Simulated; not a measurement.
**Run report: AlAs, band-structure calculation (part 2 of 2)**

AlAs (F-43m, 2 atoms in the cell); DFT, HSE06, plane waves, PAW, no spin polarisation; cutoff 420 eV, 6×6×6 k-mesh, fixed occupations. The structure was built on a prototype by a generator. The geometry comes from this level: r2SCAN.

Geometry of the input (Å; fractional positions):
```
0.0000  2.8389  2.8389
2.8389  0.0000  2.8389
2.8389  2.8389  0.0000
Al 0.0000  0.0000  0.0000
As 0.2500  0.2500  0.2500
```

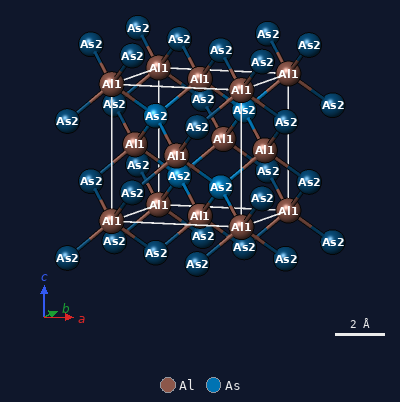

The structure as given in the input (ball-and-stick view of the cell 4 times as large as that of the calculation, set on its symmetry axes, seen slightly off an axis; neighbours outside the cell are drawn fainter; atoms are numbered from 1 in the order of the input).

File bands.tsv:
```
# k_distance	band_0	band_1	band_2	band_3	band_4	band_5	band_6	band_7	band_8	band_9	band_10	band_11	band_12
# fermi_ev = 5.828398
# lock_threshold_ev = 1e-6
# [0, 0, 0] at k_distance = 0.000000
# [-0.5, -0.5, 0] at k_distance = 1.106614
# [-0.375, -0.375, 0.25] at k_distance = 1.497861
# [-0.375, 0, 0.375] at k_distance = 2.175520
# [0, 0, 0.5] at k_distance = 2.853180
# [-0.5, -0.25, 0.25] at k_distance = 3.635674
# [0, 0.5, 0.5] at k_distance = 4.872906
# levels_relative_to = fermi_ev
# free_energy_ev = -5396.322987
# largest_residual_norms_ev = 8.613e-5 1.036e-4 1.254e-4 1.042e-4 1.913e-4 2.235e-4 6.078e-4 6.529e-4 6.577e-4 7.352e-4 8.211e-4 1.071e-3 8.475e-4
0.000000	-37.740861	-37.740861	-37.740861	-37.729811	-37.729811	-12.999500	0.000000	0.000000	0.000000	2.875188	5.141596	5.141596	5.141596
1.106614	-37.741511	-37.739175	-37.739175	-37.730226	-37.729038	-10.803736	-5.923831	-2.353837	-2.353837	2.092526	2.989270	11.561265	11.561265
1.497861	-37.740928	-37.739532	-37.739403	-37.729969	-37.729247	-10.837832	-5.636888	-3.668139	-1.945626	2.939557	5.815834	9.262408	9.436130
2.175520	-37.740928	-37.739532	-37.739403	-37.729969	-37.729247	-10.837832	-5.636888	-3.668139	-1.945626	2.939557	5.815834	9.262408	9.436130
2.853180	-37.740492	-37.740044	-37.740044	-37.729598	-37.729598	-11.420106	-6.068856	-0.891659	-0.891659	2.894859	5.533502	5.533502	8.669833
3.635674	-37.740553	-37.740087	-37.739152	-37.729911	-37.729306	-10.767393	-5.543563	-3.420013	-3.011665	5.083987	6.601443	6.682029	6.910551
4.872906	-37.741511	-37.739175	-37.739175	-37.730226	-37.729038	-10.803736	-5.923831	-2.353837	-2.353837	2.092526	2.989270	11.561265	11.561265
```

File rho_z.tsv:
```
# z_ang	rho[e/angstrom^3]
# format = dft-planar-average/11
# lattice	0.000000000	2.838924597	2.838924597
# lattice	2.838924597	0.000000000	2.838924597
# lattice	2.838924597	2.838924597	0.000000000
# sites	2
# site	13	0.000000000	0.000000000	0.000000000
# site	33	1.419462298	1.419462298	1.419462298
0.000000	2.177284e-1
0.148698	2.728780e-1
0.297396	3.640929e-1
0.446094	5.214393e-1
0.594792	7.619997e-1
0.743490	1.047737e0
0.892188	1.270358e0
1.040886	1.311769e0
1.189584	1.142703e0
1.338282	8.509678e-1
1.486980	5.645977e-1
1.635678	3.602720e-1
1.784376	2.427688e-1
1.933074	1.817355e-1
2.081772	1.482049e-1
2.230470	1.263941e-1
2.379168	1.106635e-1
2.527866	9.977869e-2
2.676564	9.313362e-2
2.825262	9.000601e-2
2.973960	8.985523e-2
3.122658	9.244042e-2
3.271356	9.825779e-2
3.420054	1.085830e-1
3.568752	1.249508e-1
3.717450	1.483507e-1
3.866148	1.788273e-1
```

File v_z.tsv:
```
# z_ang	v_es[eV]	v_tot[eV]
# format = dft-planar-average/11
# xc	hse06
# density_cutoff_ev	1680
# datasets	Al=:simpson_from_first_knot:soft:fock:shift=0	As=:simpson_from_first_knot:soft:fock:shift=0
# lattice	0.000000000	2.838924597	2.838924597
# lattice	2.838924597	0.000000000	2.838924597
# lattice	2.838924597	2.838924597	0.000000000
# sites	2
# site	13	0.000000000	0.000000000	0.000000000
# site	33	1.419462298	1.419462298	1.419462298
0.000000	2.144288e0	-6.344866e0
0.148698	1.380642e0	-7.384953e0
0.297396	9.585160e-1	-8.010822e0
0.446094	1.002076e0	-8.081964e0
0.594792	1.494849e0	-7.597313e0
0.743490	2.327333e0	-6.701405e0
0.892188	3.300195e0	-5.646252e0
1.040886	4.158392e0	-4.673537e0
1.189584	4.712779e0	-3.915860e0
1.338282	4.973207e0	-3.365891e0
1.486980	5.134565e0	-2.847869e0
1.635678	5.432038e0	-2.145934e0
1.784376	6.024413e0	-1.154435e0
1.933074	6.916297e0	1.067269e-1
2.081772	7.901149e0	1.411870e0
2.230470	8.663678e0	2.423886e0
2.379168	9.024128e0	2.974116e0
2.527866	9.040801e0	3.107065e0
2.676564	8.790360e0	2.900709e0
2.825262	8.265465e0	2.362364e0
2.973960	7.469232e0	1.473509e0
3.122658	6.504755e0	3.673493e-1
3.271356	5.562886e0	-7.848990e-1
3.420054	4.789020e0	-1.939043e0
3.568752	4.195105e0	-3.022001e0
3.717450	3.659953e0	-4.028095e0
3.866148	2.983608e0	-5.138183e0
```

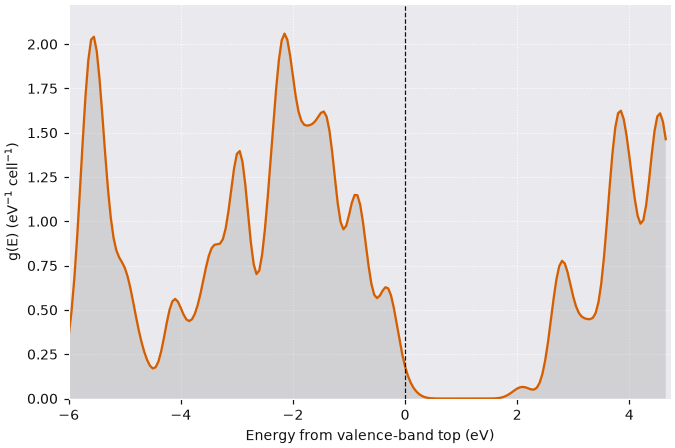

Density of states (the curve is built from the levels of the k mesh with Gaussians 0.4 eV wide, which also blur the band edges), with energies from the valence-band top. There is a gap of 2.09 eV on the k-point mesh. Small ripples come from the finite k-point mesh.

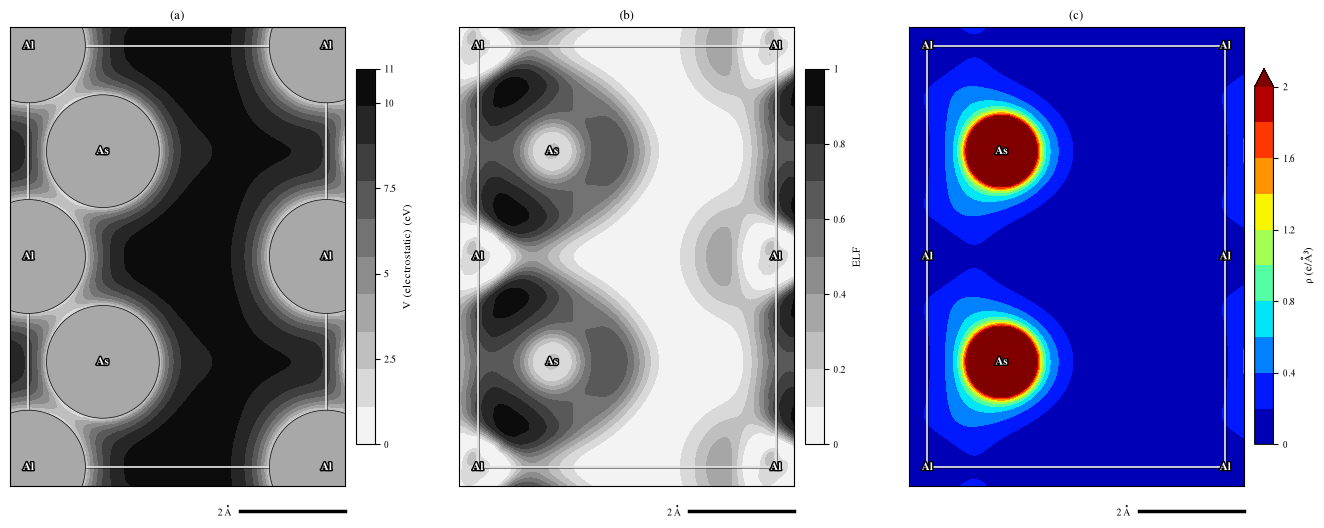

(a) electrostatic potential (local pseudopotential plus Hartree) felt by an electron; (b) electron localisation function; (c) valence electron density on the (110) plane of the conventional cell. Grey discs, where drawn, cover atomic cores. The plane passes through Al and As nuclei. Al–As (2.46 Å): the density is about 0.49 e/Å³ at the midpoint; the ELF peaks at about 0.95 between the atoms, which marks localised, shared-pair bonding. Away from the nuclei the density in this plane falls to 0.02 e/Å³ at its lowest. Outside the cores the potential energy rises away from the atoms and is highest about 2.4 Å from the nearest atoms; outside the discs it spans about 11 eV, and its zero is arbitrary. The fields are those of the smooth PAW valence density.

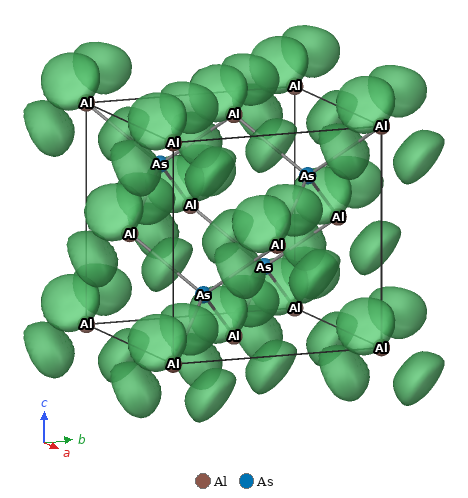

Isosurface of the electron localisation function at 0.75 (green), seen slightly off an axis. Only the valence region is drawn (cores and ρ < 0.01 e/Å³ removed). Sticks mark near contacts. The outline is the cell set on symmetry axes.

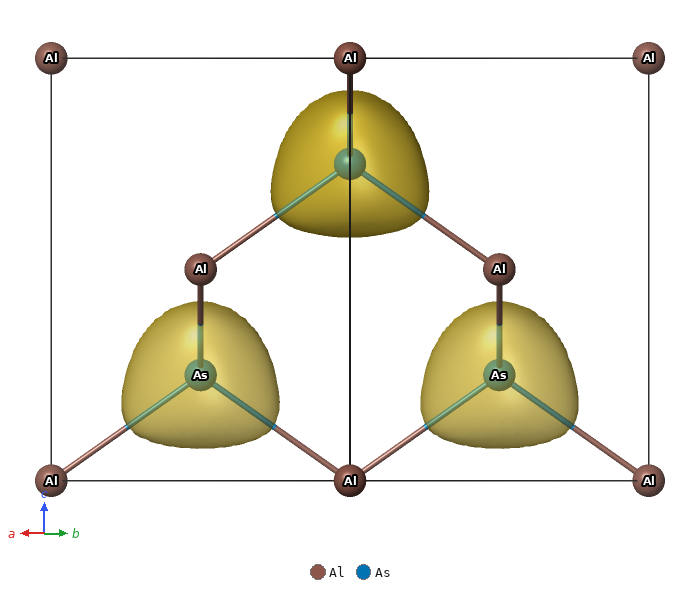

Isosurface of the valence electron density at 0.5 e/Å³ (yellow), seen along [110]. Sticks mark near contacts. The outline is the cell set on symmetry axes. At this value the density breaks into separate islands; it holds about 70 % of the electrons treated as valence. It is pinched off along the Al–As (2.46 Å) contacts. On the grid the lowest density along these lines, outside the cores, is 0.36 e/Å³ (Al–As, 2.46 Å).

Key numbers:

- outcome: converged
- space group (tolerance 0.01 Å): F-43m (216)
- electrons treated: 18
- free energy: −5396.3230 eV
- Fermi energy: 5.828 eV
- gap on the k-point mesh: 2.09 eV
- pressure: 0.20 GPa
- largest force (length of the vector): under 0.001 eV/Å
- wall time: 25 s (CPU time 92 s)
- peak memory: 1.2 GiB

Notes:

The program warns: the exchange loop's threshold is looser than advised for the stress; the SCF threshold is looser than advised for the printed stress.

Hardware: 4 threads of Arm Neoverse V2. The host was shared, and the program was a development build.
